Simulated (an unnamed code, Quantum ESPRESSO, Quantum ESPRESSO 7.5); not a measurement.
# Charging F-SiC-H chair, 1 layer

Aim: potential against charge for F-SiC-H chair, 1 layer facing a metal electrode, and the capacitance that follows.

Program: Quantum ESPRESSO 7.5. Level of theory: plane-wave DFT, PBEsol, GBRV ultrasoft pseudopotentials (geometry by the unnamed code with PAW datasets; geometry under PBE). Results are calculated unless marked as measured.

**1. The structure**

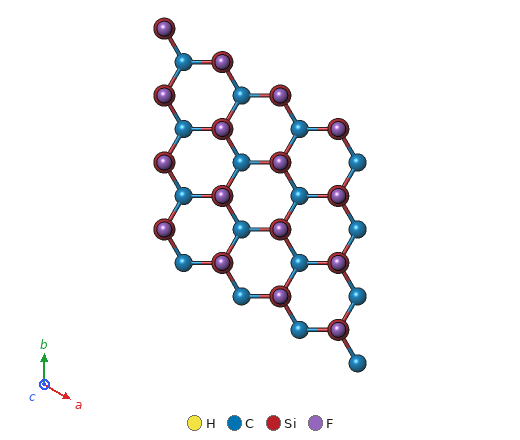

Start, viewed from above; hydrogen yellow, carbon blue, silicon red, fluorine purple. 4×4×1 cells are drawn. H lies hidden behind other atoms in this view.

The cell holds 4 atoms: 1 H, 1 C, 1 Si and 1 F. Cell: a = 3.086 Å, b = 3.086 Å, c = 19.373 Å, α = 90.0°, β = 90.0°, γ = 120.0°. Vacuum lies along c.

This sheet is a model structure: its symmetry is held, and its stability is not tested here.

**2. Geometry from the unnamed code**

The geometry comes first, from a plane-wave PAW code, so that the later runs on this slab share one structure.

Input file input.yaml:

```yaml
crystal:
  lattice:
    - [3.0855, 0.0, 0.0]
    - [-1.54275, 2.6721213834, 0.0]
    - [0.0, 0.0, 19.3733333333]
  atoms:
    - { symbol: H, position: [0.6666666667, 0.3333333333, 0.4129387474] }
    - { symbol: C, position: [0.6666666667, 0.3333333333, 0.4681693049] }
    - { symbol: Si, position: [0.3333333333, 0.6666666667, 0.5003441156] }
    - { symbol: F, position: [0.3333333333, 0.6666666667, 0.5870612526] }
kpoints:
  mp_grid: { grid: [12, 12, 1] }
hamiltonian:
  xc: pbe
scf:
  occupations: { method: fermi_dirac, width: 0.05 }
  convergence: { dr2_threshold: 1.0e-08 }
efield:
  axis: 3
  dipole_correction: true
  ramp_position: 0.97
  ramp_width: 0.04
relax:
  f_tol: 0.01
  cell: { fix: [c, alpha, beta] }
output:
  write_potential: true
  write_density: true
  volumetric_format: npy
```

The run is started by

```sh
dft run input.yaml --threads 2 --pin off --max-ram 4096MiB --backend cpu --events-out ev --progress --plain --runs-dir out
```

Numbers of over 12 decimals in the logs are rounded to 6 here.

Log:

```text
Warning: relax.cell: scf.convergence.dr2_threshold = 1e-8 eV is looser than the 4e-10 eV advised for a relaxation that steers and ends on the stress (1e-10 eV for each atom of the cell: 4). What an SCF threshold leaves in a stress goes as its square root, and in the free energy as the threshold itself, and one threshold admits the most on a small cell: [figures from the program's tests cut] Set scf.convergence.dr2_threshold to 4e-10 eV or tighter. The threshold is an SCF's pass mark: one that does not reach it within its budget of iterations ends unconverged, or closes short of it on a stop that the run arms, and scf.convergence.dr2_threshold's page says what that costs each kind of run
Engine: dft, aarch64-unknown-linux-gnu
Pseudopotentials: kind: paw
Pseudopotential: H, paw, valence charge 1, recommended cutoff 420 eV (normal), H.paw
Pseudopotential: C, paw, valence charge 4, recommended cutoff 420 eV (normal), C.paw
Pseudopotential: Si, paw, valence charge 4, recommended cutoff 420 eV (normal), Si.paw
Pseudopotential: F, paw, valence charge 7, recommended cutoff 420 eV (normal), F.paw
Functional definition: PBE
  parameter kappa = 0.804
  parameter beta = 0.066725
  exchange = pbe_x(kappa = kappa, mu = beta*pi^2/3)
  correlation = pbe_c(beta = beta)
Crystal: 4 atoms, lattice volume = 159.730 Å³
Basis set: ecut = 420 eV, 3125 PW (Γ), exchange–correlation on 48×48×270 points (8 copies of the dense FFT grid, shifted against one another)
Bands: 12, of which v1, the nominal top of the filled ones, is band 8 counted from 1 (7 counted from 0)
Symmetry: 6 space group operations
Space group: P3m1 (ITA 156), of the structure as read, at distance tolerance 5.4e-5 Å
k-points: 19 of 144 (time reversal used)
Non-local potential: H, projectors of the file, l = 0: 2, l = 1: 1
Non-local potential: C, projectors of the file, l = 0: 2, l = 1: 2, l = 2: 1
Non-local potential: Si, projectors of the file, l = 0: 2, l = 1: 2, l = 2: 2
Non-local potential: F, projectors of the file, l = 0: 2, l = 1: 2, l = 2: 1
PAW form: soft (Blöchl's): semilocal exchange-correlation on the pseudo side does not see the compensation charge
PAW one-centre angular grid: H, 110 points (default); XC on 64 Gauss nodes
PAW one-centre angular grid: C, 110 points (default); XC on 64 Gauss nodes
PAW one-centre angular grid: Si, 110 points (default); XC on 64 Gauss nodes
PAW one-centre angular grid: F, 110 points (default); XC on 64 Gauss nodes
Initial density: superposition of atomic densities (neutral atoms: chi_scale 0, normalization atom), corrected by the library's trained network
Initial wavefunctions: pseudopotential atomic-orbital guess
Functional: x = pbe(κ = 0.804, μ = 0.219515), c = pbe(β = 0.066725)
SCF iter   1: F=—  HF=-1712.392553 eV  |F-HF|=—  |Δ(HF+E_count)|=         —  Δρ=1.98e-3  dr2=2.11e-2  ethr=1.77e-3  p=-0.206 e·Å  D=-2.33e-1 V/Å  ΔV_dip=4.52 eV  dr2_dipole=5.72e-4  V_vac-E_F(+/−)=7.29/2.77 eV  ⟨swp⟩=7.9  Hψ=1868  notcnv=0
efield: sawtooth ramp at fractional position 0.9700 (set: `efield.ramp_position`, or a place that a band, a saddle search or an elastic batch's reference lends), width 0.0400; the density the first Hamiltonian is built on has a dipole p = -0.206 e·Å; the dipole correction subtracts the counter field D = -2.33e-1 V/Å, which shifts the + side's vacuum level by +4.52 eV against the − side's; the planar-averaged density in the ramp window peaks in size at 1.3e-5 e/Å³
preconditioner: auto → none  [insulator: Δε(μ)=3.366 eV  Ē_g=11.352 eV  σ=0.050 eV  W_gap=1.00  n_scr=10 (ndim 8)  ℏωp=11.0 eV  f_vac=0.701  D(μ)=0.00/eV (n_scr^D=0)  ε∞_Penn≈1.9]
SCF iter   2: F=—  HF=-1712.395049 eV  |F-HF|=—  |Δ(HF+E_count)|=   2.50e-3  Δρ=1.97e-3  dr2=1.43e-2  ethr=1.32e-4  p=-0.190 e·Å  D=-2.15e-1 V/Å  ΔV_dip=4.17 eV  dr2_dipole=3.77e-3  V_vac-E_F(+/−)=6.85/2.68 eV  ⟨swp⟩=3.6  Hψ=624  notcnv=0
SCF iter   3: F=—  HF=-1712.391499 eV  |F-HF|=—  |Δ(HF+E_count)|=   3.55e-3  Δρ=6.56e-4  dr2=1.28e-3  ethr=8.92e-5  p=-0.211 e·Å  D=-2.39e-1 V/Å  ΔV_dip=4.62 eV  dr2_dipole=1.32e-6  V_vac-E_F(+/−)=7.17/2.55 eV  ⟨swp⟩=3.3  Hψ=441  notcnv=0
SCF iter   4: F=—  HF=-1712.391806 eV  |F-HF|=—  |Δ(HF+E_count)|=   3.07e-4  Δρ=2.96e-4  dr2=1.71e-4  ethr=7.98e-6  p=-0.217 e·Å  D=-2.45e-1 V/Å  ΔV_dip=4.75 eV  dr2_dipole=1.45e-6  V_vac-E_F(+/−)=7.20/2.45 eV  ⟨swp⟩=2.2  Hψ=450  notcnv=0
SCF iter   5: F=—  HF=-1712.391922 eV  |F-HF|=—  |Δ(HF+E_count)|=   1.16e-4  Δρ=8.18e-5  dr2=9.70e-6  ethr=1.07e-6  p=-0.219 e·Å  D=-2.48e-1 V/Å  ΔV_dip=4.80 eV  dr2_dipole=1.20e-7  V_vac-E_F(+/−)=7.22/2.42 eV  ⟨swp⟩=2.1  Hψ=402  notcnv=0
SCF iter   6: F=—  HF=-1712.391855 eV  |F-HF|=—  |Δ(HF+E_count)|=   6.69e-5  Δρ=1.74e-5  dr2=4.93e-7  ethr=6.06e-8  p=-0.219 e·Å  D=-2.48e-1 V/Å  ΔV_dip=4.81 eV  dr2_dipole=1.08e-8  V_vac-E_F(+/−)=7.23/2.42 eV  ⟨swp⟩=2.2  Hψ=428  notcnv=0
SCF iter   7: F=—  HF=-1712.391857 eV  |F-HF|=—  |Δ(HF+E_count)|=   1.17e-6  Δρ=6.70e-6  dr2=4.20e-8  ethr=3.08e-9  p=-0.219 e·Å  D=-2.48e-1 V/Å  ΔV_dip=4.81 eV  dr2_dipole=1.38e-9  V_vac-E_F(+/−)=7.23/2.42 eV  ⟨swp⟩=2.1  Hψ=361  notcnv=0
SCF iter   8: F=-1712.391857 eV  HF=-1712.391857 eV  |F-HF|=2.54e-9  |Δ(HF+E_count)|=   3.09e-8  Δρ=1.23e-6  dr2=4.29e-9  ethr=6.25e-11  p=-0.219 e·Å  D=-2.48e-1 V/Å  ΔV_dip=4.81 eV  dr2_dipole=3.44e-10  V_vac-E_F(+/−)=7.23/2.42 eV  ⟨swp⟩=10.2  Hψ=1580  notcnv=0
SCF 1 converged in 8 iterations: F = -1712.391857 eV  dr2 = 4.29e-9
  greatest PAW one-centre occupation: 0.932 electrons in one spin orbital (limit 2), on the F atom at site 3 (counted from 0), in its partial waves of l = 0
relax step   1: F+E_penalty+E_count = -1712.39185663 eV  Δ(F+E_penalty+E_count) = +0.000e0 eV  max|allowed force component| = 2.419e0 eV/Å  Δτ_max = 0.0000 Å  P = -0.619 GPa  Ω = 159.730 Å³  fix = [c, alpha, beta]  reactions: c -3.500 GPa  (8 SCF iters, accepted)
Crystal: 4 atoms, lattice volume = 164.328 Å³
Basis set: ecut = 420 eV, 3185 PW (Γ), exchange–correlation on 48×48×270 points (8 copies of the dense FFT grid, shifted against one another)
Initial density: handed on by an earlier stage of this run
Initial wavefunctions: those handed on with the density
iter 1 solved again at ethr=4.54e-4 eV; its pass at ethr=3.10e-3 eV (dr2=7.26e-2 eV) is discarded
SCF iter   1: F=—  HF=-1712.538590 eV  |F-HF|=—  |Δ(HF+E_count)|=         —  Δρ=7.34e-3  dr2=7.37e-2  ethr=4.54e-4  p=-0.226 e·Å  D=-2.48e-1 V/Å  ΔV_dip=4.81 eV  dr2_dipole=1.94e-3  V_vac-E_F(+/−)=7.20/2.38 eV  ⟨swp⟩=1.0  Hψ=1953  notcnv=0
[...]
relax step   7: F+E_penalty+E_count = -1712.56132523 eV  Δ(F+E_penalty+E_count) = +1.097e-4 eV  max|allowed force component| = 8.593e-3 eV/Å  Δτ_max = 0.0004 Å  P = +0.009 GPa  Ω = 164.316 Å³  energy of the carried Pulay correction = -1.509e-4 eV  fix = [c, alpha, beta]  reactions: c -0.003 GPa  (6 SCF iters, accepted)
iter 1 solved again at ethr=1.19e-6 eV; its pass at ethr=3.10e-3 eV (dr2=1.91e-4 eV) is discarded
SCF iter   1: F=—  HF=-1712.561733 eV  |F-HF|=—  |Δ(HF+E_count)|=         —  Δρ=1.12e-5  dr2=5.14e-8  ethr=1.19e-6  p=-0.200 e·Å  D=-2.20e-1 V/Å  ΔV_dip=4.27 eV  dr2_dipole=1.89e-9  V_vac-E_F(+/−)=6.83/2.56 eV  ⟨swp⟩=3.6  Hψ=2555  notcnv=0
efield: sawtooth ramp at fractional position 0.9700 (set: `efield.ramp_position`, or a place that a band, a saddle search or an elastic batch's reference lends), width 0.0400; the density the first Hamiltonian is built on has a dipole p = -0.200 e·Å; the dipole correction subtracts the counter field D = -2.20e-1 V/Å, which shifts the + side's vacuum level by +4.27 eV against the − side's; the planar-averaged density in the ramp window peaks in size at 4.6e-6 e/Å³
eigensolver tolerance schedule: the retry pair's looser diagonalisation over-reported the residual by 3705.43 of it (diagonalisation noise at an unbounded share of the residual, at the tolerance the schedule requests for it); recorded, not acted on — ethr = c·dr2/N_el stays at c = 1.0e-1
preconditioner: auto → none  [insulator: Δε(μ)=3.535 eV  Ē_g=11.596 eV  σ=0.050 eV  W_gap=1.00  n_scr=10 (ndim 8)  ℏωp=10.8 eV  f_vac=0.710  D(μ)=0.00/eV (n_scr^D=0)  ε∞_Penn≈1.9]
SCF iter   2: F=—  HF=-1712.561475 eV  |F-HF|=—  |Δ(HF+E_count)|=   2.58e-4  Δρ=7.95e-6  dr2=8.24e-8  ethr=3.22e-10  p=-0.200 e·Å  D=-2.20e-1 V/Å  ΔV_dip=4.27 eV  dr2_dipole=7.01e-9  V_vac-E_F(+/−)=6.83/2.56 eV  ⟨swp⟩=3.6  Hψ=572  notcnv=0
iter 3 met the thresholds in force, and the SCF goes on: an eigenvalue changes by 40.25 meV, over its tolerance of 3.16 meV (output.eigenvalues, Limitations)
SCF iter   3: F=-1712.561487 eV  HF=-1712.561479 eV  |F-HF|=8.01e-6  |Δ(HF+E_count)|=   3.76e-6  Δρ=3.89e-6  dr2=6.54e-9  ethr=6.25e-11  p=-0.200 e·Å  D=-2.20e-1 V/Å  ΔV_dip=4.27 eV  dr2_dipole=2.33e-11  V_vac-E_F(+/−)=6.83/2.56 eV  ⟨swp⟩=10.5  Hψ=1971  notcnv=0
iter 4 met the thresholds in force, and the SCF goes on: an eigenvalue changes by 19.98 meV, over its tolerance of 3.16 meV (output.eigenvalues, Limitations)
SCF iter   4: F=-1712.561487 eV  HF=-1712.561484 eV  |F-HF|=2.96e-6  |Δ(HF+E_count)|=   5.06e-6  Δρ=1.95e-6  dr2=2.61e-9  ethr=4.09e-11  p=-0.200 e·Å  D=-2.20e-1 V/Å  ΔV_dip=4.27 eV  dr2_dipole=3.42e-10  V_vac-E_F(+/−)=6.83/2.56 eV  ⟨swp⟩=9.3  Hψ=1775  notcnv=0
Mixer restart at iter 4: flushing history
SCF iter   5: F=-1712.561487 eV  HF=-1712.561487 eV  |F-HF|=1.79e-8  |Δ(HF+E_count)|=   2.97e-6  Δρ=2.16e-6  dr2=1.61e-8  ethr=1.63e-11  p=-0.200 e·Å  D=-2.20e-1 V/Å  ΔV_dip=4.27 eV  dr2_dipole=2.82e-9  V_vac-E_F(+/−)=6.83/2.56 eV  ⟨swp⟩=3.2  Hψ=459  notcnv=0  κ⁻¹=1.0e0(r=1)
SCF iter   6: F=-1712.561487 eV  HF=-1712.561487 eV  |F-HF|=1.93e-10  |Δ(HF+E_count)|=   4.36e-9  Δρ=3.25e-7  dr2=1.90e-10  ethr=1.63e-11  p=-0.200 e·Å  D=-2.20e-1 V/Å  ΔV_dip=4.27 eV  dr2_dipole=2.10e-11  V_vac-E_F(+/−)=6.83/2.56 eV  ⟨swp⟩=9.1  Hψ=1783  notcnv=0
SCF 8 converged in 6 iterations: F = -1712.561487 eV  dr2 = 1.90e-10
relax step   8: F+E_penalty+E_count = -1712.56148698 eV  Δ(F+E_penalty+E_count) = -1.618e-4 eV  max|allowed force component| = 8.544e-3 eV/Å  Δτ_max = 0.0000 Å  P = +0.010 GPa  Ω = 164.316 Å³  fix = [c, alpha, beta]  reactions: c -0.003 GPa  stress off target by 1.70e-2 GPa on what of the cell is left free  SCF on the basis re-selected at this cell (its energy is not comparable with the rows above)  (6 SCF iters)
basis re-selected at this cell: Δ(F+E_penalty+E_count) = -1.618e-4 eV, ΔP = +0.001 GPa vs the last step (what re-selecting the basis moved, of the pressure what is left beyond the Pulay correction that the steps carried, after the strain that the cell walked since its last selection, with what the two solves' SCF thresholds leave and, on support functions, any second-order correction that the steps lacked; it is no m [...]
WARN: The output density's exchange-correlation potential varies sharply where the density is thin. Do not read a vacuum level from v_tot or v_xc, or from such a field of the output density. On a cell that repeats whose density bears no net charge and no dipole along the vacuum's axis use v_es (v_loc + v_h of the components); under efield.dipole_correction with no amplitude use v_es + v_field, which holds any externa [...]
SCF converged after 6 iterations
an eigenvalue changed by more than its tolerance at an iteration that met the thresholds in force, so the SCF went on 2 times, its first undamped step at iteration 4: the last check found none over its tolerance
Free energy (F): -1712.561487 eV
Harris-Foulkes:  -1712.561487 eV  (|F-HF|=1.93e-10)
Internal energy: -1712.561487 eV  (E = F + TS)
E sigma→0 (E₀):  -1712.561487 eV
Fermi energy:    -2.065702 eV
Dipole field:    D = -0.220295 V/Å  (p = -0.200042 e·Å, saw-weighted, corrected)
Work function:   Φ+ = 6.8308 eV   Φ− = 2.5630 eV
Levels:          The Fermi level and band energies are counted from a zero that moves with the ramp; work functions are not
--- Per-component energies (eV) ---
  E_band       = -176.982389
  E_kinetic    = 355.284791
  E_local      = -6373.456277  (includes V_loc(G=0)·N_el)
  E_nonlocal   = 126.304513
  E_hartree    = 3005.191935
  E_xc         = -193.255135
  E_vxc        = -221.774540  (∫ρ·V_xc dr)
  E_paw        = -813.215892  (= ΣΔE_a)
  E_vpaw       = -76.073008  (= ΣTr[D̂ρ^β])
  E_aug_tail   = 0.000790  (compensation charges beyond the density's cutoff)
  E_efield     = 0.022034  (sawtooth field / dipole correction)
  E_vefield    = 2.346831  (∫n·V_field dr)
  E_ewald      = 2180.561754
  E_smearing   = -0.000000  (= −TS)
  E_closure    = -0.000000  (closes the sum)
  Σ components = -1712.561487   (vs F -1712.561487, Δ=0.00e0)
--- Forces (eV/Å), atoms counted from 1 ---
  atom   1  H      0.00000000     0.00000000     0.00111138
  atom   2  C     -0.00000000     0.00000000    -0.00711676
  atom   3  Si     0.00000000    -0.00000000     0.00854784
  atom   4  F     -0.00000000    -0.00000000    -0.00252776
  max |Σ_I F_I| component: 1.47e-5 eV/Å
--- Stress (GPa, compression-positive) ---
        0.017047       0.000000       0.000000
        0.000000       0.017047       0.000000
        0.000000       0.000000      -0.002980
  P = ⅓ Tr σ = 0.0104 GPa (0.104 kbar)
--- Band table (eV; the first three rows and the last of 19) ---
  k-point 0: bands = [... 4 lower, -6.9120, -6.9120, -3.8478, -3.8478, -0.3129, 1.1706, 1.5171, 2.6682]
  k-point 1: bands = [... 4 lower, -6.9577, -6.9400, -4.3682, -3.9710, -0.1773, 1.3126, 1.8245, 2.8432]
  k-point 2: bands = [... 4 lower, -7.0806, -7.0176, -5.4686, -4.2720, 0.2171, 1.7156, 2.0664, 3.2305]
  k-point 18: bands = [... 4 lower, -8.6202, -8.0390, -6.8746, -6.4438, 2.9130, 3.2933, 4.6409, 5.6905]
--- Relaxed structure (6 steps of the walk, 6 accepted, 2 SCFs on fresh bases) ---
  F+E_penalty+E_count = -1712.56148698 eV   max|allowed force component| = 8.544e-3 eV/Å   (the final SCF, on the basis selected at the relaxed cell)
  cell:  # Å, volume = 164.3155 Å³
    - [3.129477, 0, 0]
    - [-1.564739, 2.710207, 0]
    - [0, 0, 19.3733333333]
  atoms:
    - { symbol: H, position: [0.666667, 0.333333, 0.414206] }
    - { symbol: C, position: [0.666667, 0.333333, 0.471362] }
    - { symbol: Si, position: [0.333333, 0.666667, 0.500236] }
    - { symbol: F, position: [0.333333, 0.666667, 0.582709] }
```

Wall time 15 s (2 threads of Arm Neoverse V2, shared host); peak memory 0.38 GiB.

The steps of the relaxation:

| step | energy less that of the first step (eV) | largest force component (eV/Å) | pressure (GPa) | volume (Å³) |
| --- | --- | --- | --- | --- |
| 1 | 0.0000 | 2.4190 | -0.62 | 159.73 |
| 2 | -0.1261 | 1.5669 | -0.58 | 164.33 |
| 3 | -0.1643 | 0.1747 | 0.03 | 164.37 |
| 4 | -0.1651 | 0.0248 | -0.02 | 164.16 |
| 5 | -0.1651 | 0.0015 | 0.00 | 164.13 |
| 6* | -0.1696 | 0.0014 | 0.04 | 164.13 |
| 7 | -0.1695 | 0.0086 | 0.01 | 164.32 |
| 8* | -0.1696 | 0.0085 | 0.01 | 164.32 |

Relaxation steps marked * repeat the geometry before them on a plane-wave basis chosen anew for their cell, so energy and pressure can jump there.

Forces are held to the 6 operations that the run works with; a distortion that breaks them can't arise in this run.

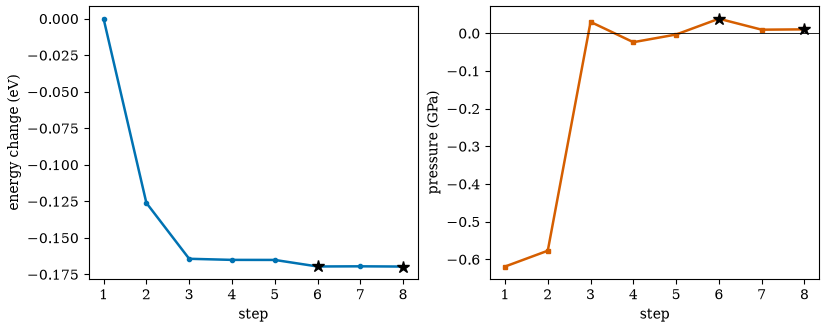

Energy and pressure along the relaxation. Stars mark steps on a basis chosen anew.

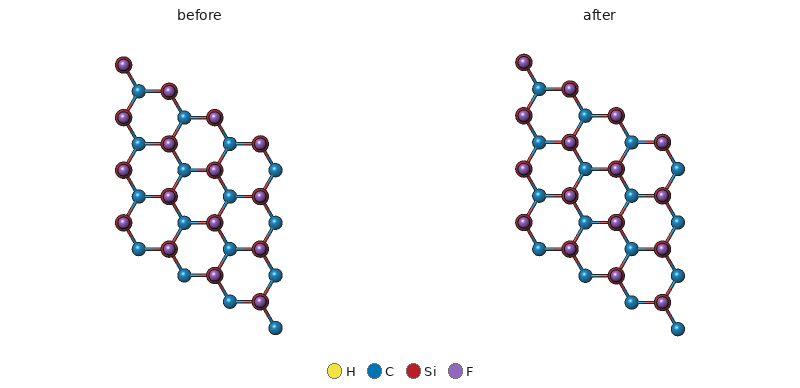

Before and after, at one scale.

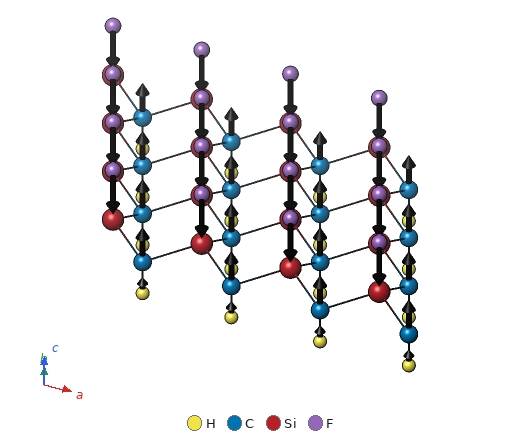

Displacements in the relaxation, exaggerated, measured against the changing cell; the longest in the cell stands for 0.08 Å. 4×4×1 cells are drawn.

| cell as run | before | after | change |
| --- | --- | --- | --- |
| a (Å) | 3.086 | 3.129 | +1.4 % |
| b (Å) | 3.086 | 3.129 | +1.4 % |

The atoms that moved most (Å, along periodic axes as changes of fractional coordinates times the final cell, across vacuum about the mean position):

| atom | dx | dy | dz | length |
| --- | --- | --- | --- | --- |
| F4 | 0.000 | 0.000 | -0.084 | 0.084 |
| C2 | 0.000 | 0.000 | 0.062 | 0.062 |
| H1 | 0.000 | 0.000 | 0.025 | 0.025 |

Numbers from this step:

* free energy: -1712.5615 eV
* Fermi energy: -2.066 eV
* gap by band count: 3.535 eV
* symmetry operations: 6
* dipole along the normal: -0.2000 e·Å
* vacuum level at the upper face over a Fermi level inside the gap: 6.831 eV
* vacuum level at the lower face over a Fermi level inside the gap: 2.563 eV

[end of part 1 of 4]

[Logs are printed without paths, hosts, clocks, repeated set-up lines and the standing remarks that a program may print on its own settings, such as how far it seeks lower states.]

[Hosts, paths, dates, database ids (printed as entryN), source tags and the programs' standing remarks are cut or masked in the printed files.]

[Maps of the electrostatic potential energy from the unnamed code leave out the sawtooth potential of an applied field or a dipole correction, so their vacuum need not be flat; planar profiles and work functions include it.]
